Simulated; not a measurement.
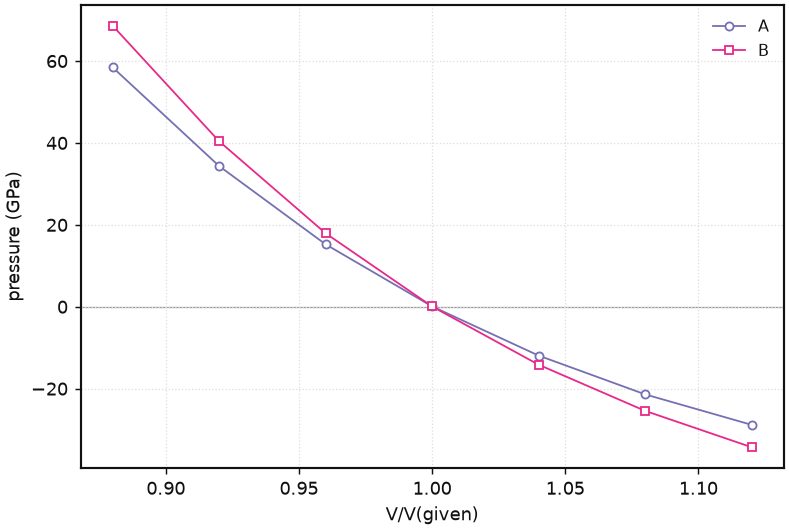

Plotted: pressure against V/V(given), with one curve for each functional, for Os (space group Im-3m). The labels are replaced by letters. In alphabetical order the cases are: LDA; RPBE.

Method: plane-wave DFT, scalar-relativistic PAW made under PBE with cores redone for the functional, no dispersion; the given relaxed cell is scaled uniformly, energy at zero smearing counts from the unscaled cell, pressure at the given Fermi-Dirac smearing is positive in compression. All runs: no spin polarisation.

| setting | value |
| --- | --- |
| wave cutoff | 420 eV |
| smearing width | 0.1 eV |
| k mesh | 16×16×16 |

> Which letter stands for which functional?

A: RPBE; B: LDA.

Timing: 14 timed runs behind this needed 1 to 5 s of wall time each (median 2 s), on 2 threads of Intel Xeon Platinum 8488C (Sapphire Rapids), where recorded. Some hosts were shared, and the program was a development build.
